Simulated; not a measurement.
# TaN: geometry relaxation (part 2 of 2)

Continued. System: TaN (P-3m1, 4 atoms in the cell). Method: DFT PBE, scalar-relativistic, plane waves, PAW, no spin polarisation; cutoff 420 eV, 18×18×8 k-mesh, Gaussian smearing of 0.1 eV. The structure was made by a generator, so it may or may not be a known phase.

Geometry of the input (Å; fractional positions):
```
3.0877  0.0000  0.0000
-1.5439  2.6741  0.0000
0.0000  0.0000  6.1531
Ta 0.3333  0.6667  0.1898
Ta 0.6667  0.3333  0.8102
N  0.0000  0.0000  0.6157
N  0.0000  0.0000  0.3843
```

## Log, continued
```
relax step   8: F+E_penalty+E_count = -20633.99564597 eV  Δ(F+E_penalty+E_count) = +1.313e-5 eV  max|allowed force component| = 4.690e-6 eV/Å  Δτ_max = 0.0002 Å  P = -0.000 GPa  Ω = 50.816 Å³  energy of the carried Pulay correction = -1.736e-5 eV  (4 SCF iters, dr2 threshold 1.14e-8 eV, accepted)
iter 1 solved again at ethr=1.75e-8 eV; its pass at ethr=3.10e-3 eV (dr2=6.30e-6 eV) is discarded
SCF iter   1: F=—  HF=-20633.995676 eV  |F-HF|=—  |Δ(HF+E_count)|=         —  Δρ=2.53e-6  dr2=3.02e-9  ethr=1.75e-8  ⟨swp⟩=3.5  Hψ=43827  notcnv=0
SCF iter   2: F=—  HF=-20633.995665 eV  |F-HF|=—  |Δ(HF+E_count)|=   1.09e-5  Δρ=1.52e-6  dr2=1.56e-9  ethr=8.39e-12  ⟨swp⟩=2.9  Hψ=11383  notcnv=0
SCF iter   3: F=—  HF=-20633.995665 eV  |F-HF|=—  |Δ(HF+E_count)|=  1.82e-11  Δρ=5.45e-7  dr2=1.38e-10  ethr=4.32e-12  ⟨swp⟩=2.1  Hψ=7562  notcnv=0
SCF iter   4: F=—  HF=-20633.995665 eV  |F-HF|=—  |Δ(HF+E_count)|=  2.55e-11  Δρ=2.35e-7  dr2=4.64e-11  ethr=1.00e-12  ⟨swp⟩=6.9  Hψ=29154  notcnv=0
SCF iter   5: F=-20633.995665 eV  HF=-20633.995665 eV  |F-HF|=7.28e-12  |Δ(HF+E_count)|=  7.28e-12  Δρ=1.11e-7  dr2=6.22e-12  ethr=1.00e-12  ⟨swp⟩=5.9  Hψ=24331  notcnv=0
SCF 9 converged in 5 iterations: F = -20633.995665 eV  dr2 = 6.22e-12
relax step   9: F+E_penalty+E_count = -20633.99566537 eV  Δ(F+E_penalty+E_count) = -1.939e-5 eV  max|allowed force component| = 6.475e-5 eV/Å  Δτ_max = 0.0000 Å  P = +0.000 GPa  Ω = 50.816 Å³  stress off target by 2.07e-3 GPa  SCF on the basis re-selected at this cell (its energy is not comparable with the rows above)  (5 SCF iters)
```

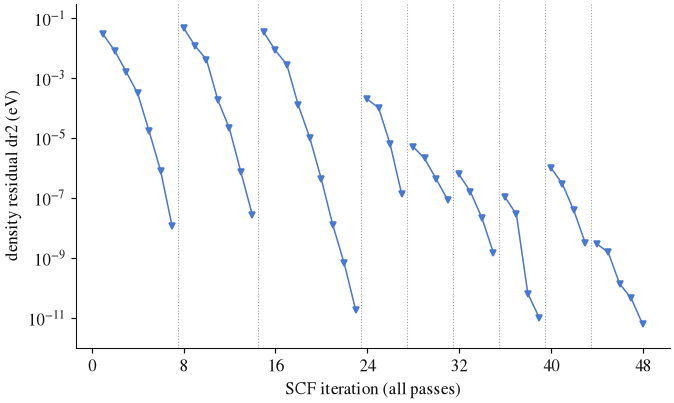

**Figure 1.** Convergence of the self-consistent field: density residual dr2 against the SCF iteration. The dotted lines part the SCF passes of the relaxation: geometry steps, rejected trials and re-solves on a re-selected basis. The 9 passes take 4 to 9 iterations each, 48 in all.

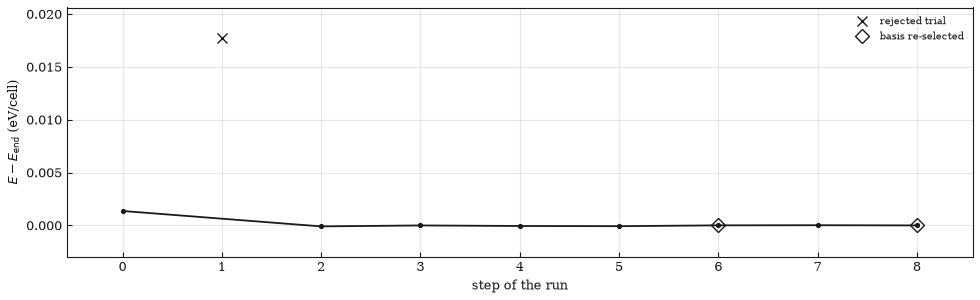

**Figure 2.** Progress of the relaxation, step by step (the first geometry is step 0 here and step 1 in the log). The largest moves relative to the cell, 0.006 Å, are those of Ta1 and Ta2. N stays in place. Distances before and after: Ta1–Ta2 2.939 → 2.952 Å, N3–N4 1.424 → 1.429 Å. The space group stays P-3m1 (No. 164). Over 6 geometry steps the energy falls by 1.3 meV per cell of the calculation. The largest force component goes from 0.15 to under 0.0001 eV/Å. Pressure: 0.01 GPa at the start and 0.00 GPa at the end. The line search rejected the trial step at point 1 (counted from 0) and went back. The basis was re-selected once at an unchanged geometry, which shifts the energy a little without any move. The energy change given includes the shifts at the re-selections in mid-walk, which come without any move. A last SCF at the same geometry on a re-selected plane-wave basis shifts the energy by next to nothing (0.0 meV per cell of the calculation). (Atoms are counted from 1 in the order of the input.)

```
basis re-selected at this cell: Δ(F+E_penalty+E_count) = -1.939e-5 eV, ΔP = +0.001 GPa vs the last step (what re-selecting the basis moved, of the pressure what is left beyond the Pulay correction that the steps carried, after the strain that the cell walked since its last selection, with what the two solves' SCF thresholds leave and, on support functions, any second-order correction that the steps lacked; it is no measure of the basis error at this ecutwfc). This SCF's stress stands 2.07e-3 GPa from its target on what of the cell is left free (relax.cell.stress_tol is 5.00e-2 GPa) and its largest allowed force component is 6.47e-5 eV/Å (relax.f_tol is 1.00e-2 eV/Å): within both
SCF converged after 5 iterations
Free energy (F): -20633.995665 eV
Harris-Foulkes:  -20633.995665 eV  (|F-HF|=7.28e-12)
Internal energy: -20633.987971 eV  (E = F + TS)
E sigma→0 (E₀):  -20633.991818 eV
Entropy (-TS):   -0.007694 eV (-1.924 meV/atom)
Fermi energy:    16.473820 eV
--- Per-component energies (eV) ---
  E_band       = -225.239885
  E_kinetic    = 991.920352
  E_local      = -1541.128298  (includes V_loc(G=0)·N_el)
  E_nonlocal   = 118.668368
  E_hartree    = 514.429135
  E_xc         = -556.380365
  E_vxc        = -559.886542  (∫ρ·V_xc dr)
  E_paw        = -17047.276451  (= ΣΔE_a)
  E_vpaw       = -263.672553  (= ΣTr[D̂ρ^β])
  E_aug_tail   = 0.000547  (compensation charges beyond the density's cutoff)
  E_ewald      = -3114.221259
  E_smearing   = -0.007694  (= −TS)
  E_closure    = 0.000000  (closes the sum)
  Σ components = -20633.995665   (vs F -20633.995665, Δ=0.00e0)
--- Forces (eV/Å), atoms counted from 1 ---
  atom   1  Ta     0.00000000    -0.00000000     0.00006475
  atom   2  Ta    -0.00000000     0.00000000    -0.00006475
  atom   3  N      0.00000000     0.00000000     0.00002556
  atom   4  N      0.00000000    -0.00000000    -0.00002556
  max |Σ_I F_I| component: 1.11e-16 eV/Å
--- Stress (GPa, compression-positive) ---
        0.001472       0.000000       0.000000
       -0.000000       0.001472      -0.000000
        0.000000      -0.000000      -0.002071
  P = ⅓ Tr σ = 0.0003 GPa (0.003 kbar)
--- Band table (eV; the first three rows and the last of 266) ---
  k-point 0: bands = ["-51.6983", "-51.6488", "-18.4777", "-17.9918", "-17.9918", "-17.9385", "-17.9079", "-17.9079", "-3.1505", "3.1127", "7.2408", "11.1396", "11.1396", "13.4699", "13.4699", "13.5731", "13.6727", "17.0502", "17.0502", "17.1831", "18.5284", "18.5284"]
  k-point 1: bands = ["-51.6983", "-51.6489", "-18.4737", "-17.9918", "-17.9918", "-17.9429", "-17.9079", "-17.9079", "-3.1417", "3.0659", "7.3226", "11.1195", "11.1195", "13.1059", "13.5101", "13.5101", "14.1888", "17.0841", "17.0957", "17.0957", "18.5476", "18.5476"]
  k-point 2: bands = ["-51.6982", "-51.6489", "-18.4639", "-17.9918", "-17.9918", "-17.9540", "-17.9079", "-17.9079", "-3.1201", "2.9573", "7.5201", "11.0730", "11.0730", "12.6723", "13.6046", "13.6046", "14.7688", "16.8286", "17.2413", "17.2413", "18.5753", "18.5753"]
  k-point 265: bands = ["-51.6283", "-51.6283", "-18.5069", "-18.4365", "-18.4365", "-18.3419", "-18.0034", "-18.0034", "-2.4370", "3.8665", "9.0512", "9.3115", "9.3115", "13.6348", "13.6348", "13.6421", "14.8099", "14.8099", "18.7880", "18.8422", "18.8422", "19.9409"]
--- Relaxed structure (7 steps of the walk, 6 accepted, 2 SCFs on fresh bases) ---
  F+E_penalty+E_count = -20633.99566537 eV   max|allowed force component| = 6.475e-5 eV/Å   (the final SCF, on the basis selected at the relaxed cell)
  cell:  # Å, volume = 50.8160 Å³
    - [3.083780742135634, -2.883059340195058e-11, 1.726654066423921e-19]
    - [-1.5418903710428489, 2.6706324624051034, 1.7266540664239098e-19]
    - [3.440793372351187e-19, 5.9596289391299015e-19, 6.170256349773439]
  atoms:
    - { symbol: Ta, position: [0.3333333333333333, 0.6666666666666669, 0.1907773984810718] }
    - { symbol: Ta, position: [0.6666666666666667, 0.33333333333333326, 0.8092226015189282] }
    - { symbol: N, position: [4.724226675310665e-21, 4.724226675312447e-21, 0.6157788124151182] }
    - { symbol: N, position: [-4.724226675310545e-21, -4.724226675312555e-21, 0.38422118758488166] }
```

## Trajectory as extended XYZ (Å, eV, eV/Å), 9 frames, from step=1 to step=9
```
4
Lattice="3.0877 0.0000 0.0000 -1.5439 2.6741 0.0000 0.0000 0.0000 6.1531" Properties=species:S:1:pos:R:3:forces:R:3 step=1 energy=-20633.99430 pressure_GPa=0.01
Ta    0.0000    1.7827    1.1680    0.0000   0.0000   0.1498
Ta    1.5439    0.8914    4.9851    0.0000   0.0000  -0.1498
N     0.0000    0.0000    3.7887    0.0000   0.0000   0.0592
N     0.0000    0.0000    2.3643    0.0000   0.0000  -0.0592
4
Lattice="3.0835 0.0000 0.0000 -1.5417 2.6704 0.0000 0.0000 0.0000 6.2314" Properties=species:S:1:pos:R:3:forces:R:3 step=2 energy=-20633.97790 pressure_GPa=-2.20 accepted=F
Ta    0.0000    1.7802    1.2092    0.0000   0.0000  -0.4739
Ta    1.5417    0.8901    5.0222    0.0000   0.0000   0.4739
N     0.0000    0.0000    3.8278    0.0000   0.0000   0.2104
N     0.0000    0.0000    2.4036    0.0000   0.0000  -0.2104
4
Lattice="3.0806 0.0000 0.0000 -1.5403 2.6679 0.0000 0.0000 0.0000 6.1711" Properties=species:S:1:pos:R:3:forces:R:3 step=3 energy=-20633.99576 pressure_GPa=0.47
Ta    0.0000    1.7786    1.1780    0.0000   0.0000  -0.0250
Ta    1.5403    0.8893    4.9931    0.0000   0.0000   0.0250
N     0.0000    0.0000    3.7983    0.0000   0.0000   0.0403
N     0.0000    0.0000    2.3728    0.0000   0.0000  -0.0403
4
Lattice="3.0831 0.0000 0.0000 -1.5416 2.6701 0.0000 0.0000 0.0000 6.1747" Properties=species:S:1:pos:R:3:forces:R:3 step=4 energy=-20633.99567 pressure_GPa=-0.13
Ta    0.0000    1.7800    1.1779    0.0000   0.0000   0.0106
Ta    1.5416    0.8900    4.9968    0.0000   0.0000  -0.0106
N     0.0000    0.0000    3.8015    0.0000   0.0000   0.0142
N     0.0000    0.0000    2.3732    0.0000   0.0000  -0.0142
4
Lattice="3.0835 0.0000 0.0000 -1.5418 2.6704 0.0000 0.0000 0.0000 6.1716" Properties=species:S:1:pos:R:3:forces:R:3 step=5 energy=-20633.99572 pressure_GPa=-0.03
Ta    0.0000    1.7803    1.1775    0.0000   0.0000  -0.0004
Ta    1.5418    0.8901    4.9941    0.0000   0.0000   0.0004
N     0.0000    0.0000    3.7999    0.0000   0.0000   0.0108
N     0.0000    0.0000    2.3717    0.0000   0.0000  -0.0108
4
Lattice="3.0833 0.0000 0.0000 -1.5417 2.6702 0.0000 0.0000 0.0000 6.1717" Properties=species:S:1:pos:R:3:forces:R:3 step=6 energy=-20633.99574 pressure_GPa=0.00
Ta    0.0000    1.7802    1.1775    0.0000   0.0000   0.0006
Ta    1.5417    0.8901    4.9942    0.0000   0.0000  -0.0006
N     0.0000    0.0000    3.8002    0.0000   0.0000   0.0000
N     0.0000    0.0000    2.3715    0.0000   0.0000   0.0000
4
Lattice="3.0833 0.0000 0.0000 -1.5417 2.6702 0.0000 0.0000 0.0000 6.1717" Properties=species:S:1:pos:R:3:forces:R:3 step=7 energy=-20633.99566 pressure_GPa=0.00
Ta    0.0000    1.7802    1.1775    0.0000   0.0000   0.0005
Ta    1.5417    0.8901    4.9942    0.0000   0.0000  -0.0005
N     0.0000    0.0000    3.8002    0.0000   0.0000   0.0002
N     0.0000    0.0000    2.3715    0.0000   0.0000  -0.0002
4
Lattice="3.0838 0.0000 0.0000 -1.5419 2.6706 0.0000 0.0000 0.0000 6.1703" Properties=species:S:1:pos:R:3:forces:R:3 step=8 energy=-20633.99565 pressure_GPa=-0.00
Ta    0.0000    1.7804    1.1771    0.0000   0.0000   0.0000
Ta    1.5419    0.8902    4.9931    0.0000   0.0000   0.0000
N     0.0000    0.0000    3.7995    0.0000   0.0000   0.0000
N     0.0000    0.0000    2.3707    0.0000   0.0000   0.0000
4
Lattice="3.0838 0.0000 0.0000 -1.5419 2.6706 0.0000 0.0000 0.0000 6.1703" Properties=species:S:1:pos:R:3:forces:R:3 step=9 energy=-20633.99566 pressure_GPa=0.00
Ta    0.0000    1.7804    1.1771    0.0000   0.0000   0.0001
Ta    1.5419    0.8902    4.9931    0.0000   0.0000  -0.0001
N     0.0000    0.0000    3.7995    0.0000   0.0000   0.0000
N     0.0000    0.0000    2.3707    0.0000   0.0000   0.0000
```

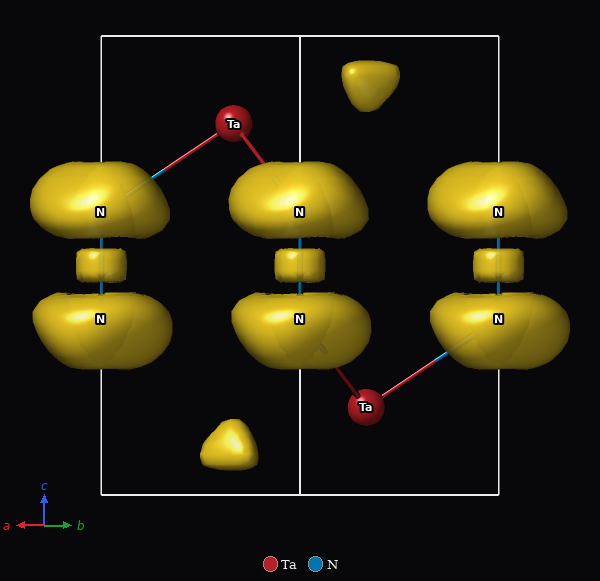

**Figure 3.** Isosurface of the electron localisation function at 0.7 (yellow), seen along [110]. Only the valence region is drawn (cores and ρ < 0.01 e/Å³ removed). Sticks mark near contacts. The outline is the cell set on symmetry axes. Values along the shortest contacts: N–N (1.43 Å): the ELF peaks at about 0.85 between the atoms (a shared electron pair). Ta–N (2.14 Å): the ELF is about 0.25 at the midpoint (no shared pair; the contact is polar). The fields are those of the smooth PAW valence density.

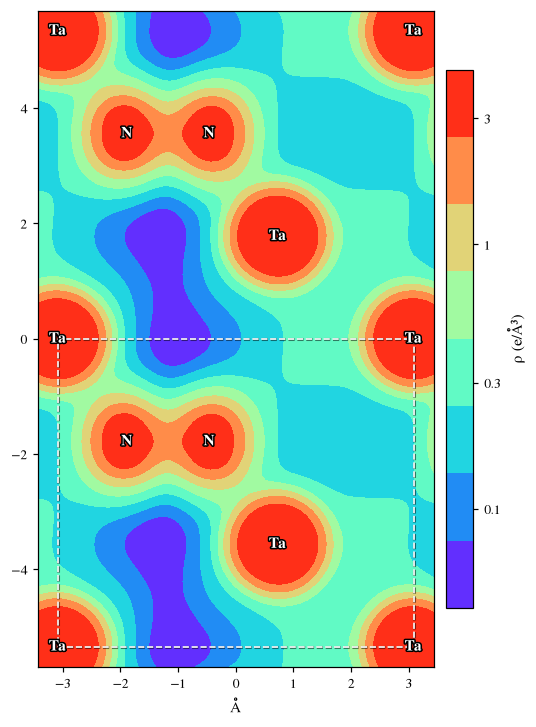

**Figure 4.** Valence pseudo-density on the (110) plane of the conventional cell. The section cuts through Ta and N sites. N–N (1.43 Å): the density is about 2 e/Å³ at the midpoint. Ta–N (2.14 Å): ρ at the midpoint is about 0.68 e/Å³. Ta–Ta (2.95 Å): ρ at the midpoint is about 0.29 e/Å³. Away from the nuclei the density in this plane falls to 0.04 e/Å³ at its lowest.

## Summary

| quantity | value |
| --- | --- |
| outcome | converged |
| space group (tolerance 0.01 Å) | P-3m1 (164) |
| electrons treated | 36 |
| free energy | −20633.9957 eV |
| Fermi energy | 16.474 eV |
| gap on the k-point mesh | none (metallic) |
| pressure | 0.00 GPa |
| final volume | 50.82 Å³ |
| largest force (length of the vector) at the end | under 0.001 eV/Å |
| final cell | a = 3.084 Å, b = 3.084 Å, c = 6.170 Å, α = 90.00°, β = 90.00°, γ = 120.00° |
| hardware | 1 thread of Arm Neoverse V1, 24 GiB of memory available, shared host |
| wall time | 2.8 min |
| peak memory | 0.52 GiB |

## Notes

Spin–orbit coupling is left out, which matters for Ta.
